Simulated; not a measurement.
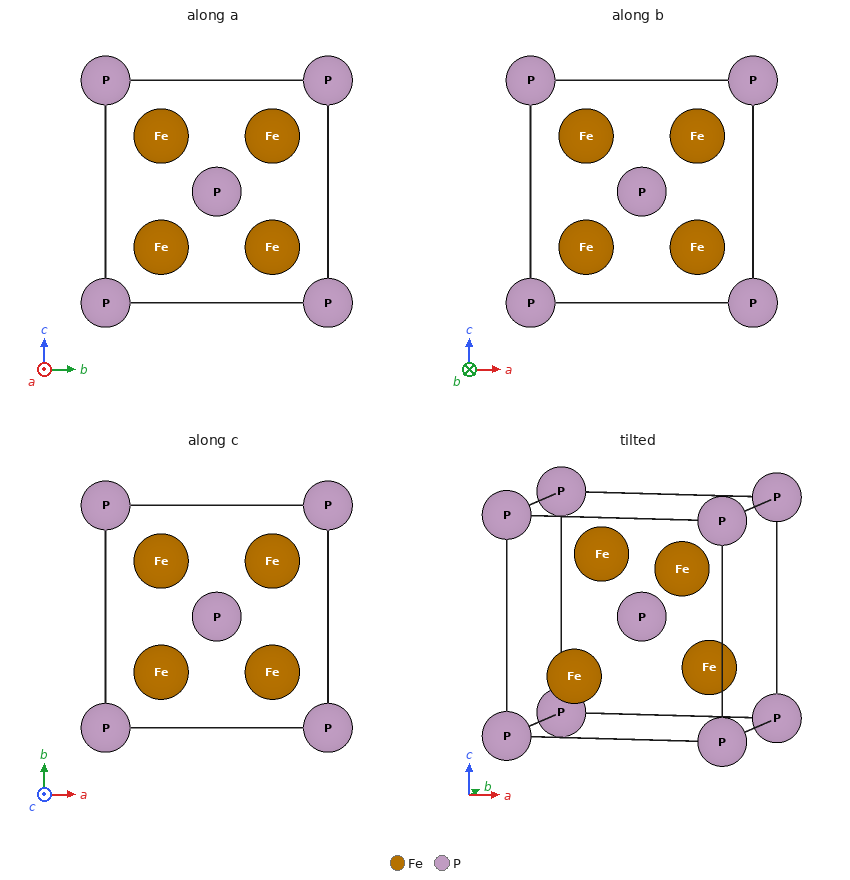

Drawn in the spheres-only manner and seen along the a axis, along the b axis, along the c axis and slightly off an axis. The conventional unit cell is drawn as a box.

Lattice parameters: a = 5.0943 Å, b = 5.0943 Å, c = 5.0943 Å, α = 90.000°, β = 90.000°, γ = 90.000°.

Transcribe the picture into a CIF with its space group and independent sites.

```cif
data_structure
_symmetry_space_group_name_H-M 'P n -3 m :1'
_symmetry_Int_Tables_number 224
_cell_length_a 5.0943
_cell_length_b 5.0943
_cell_length_c 5.0943
_cell_angle_alpha 90.000
_cell_angle_beta 90.000
_cell_angle_gamma 90.000
_cell_volume 132.21
loop_
_atom_site_label
_atom_site_type_symbol
_atom_site_symmetry_multiplicity
_atom_site_Wyckoff_symbol
_atom_site_fract_x
_atom_site_fract_y
_atom_site_fract_z
_atom_site_occupancy
Fe1 Fe 4 b 0.2500 0.2500 0.2500 1
P1 P 2 a 0.0000 0.0000 0.0000 1
```

The structure comes from a structure type filled with these elements by a generator (whether the compound takes this form wasn't checked). Earlier steps of the study may have refined or changed the cell and positions. It was set up as input for a calculation with the program.

Cost: the PBE single point behind this (6 atoms in its input) was stopped at its time limit after 3 min of wall time on one thread of Arm Neoverse V1, with a peak memory of 1.6 GiB. The command was `dft run input.yaml --threads 1 --pin off --max-ram 2560MiB --backend cpu --events-out ev --progress --plain --runs-dir out`. The host was shared with other jobs. The program was a development build.
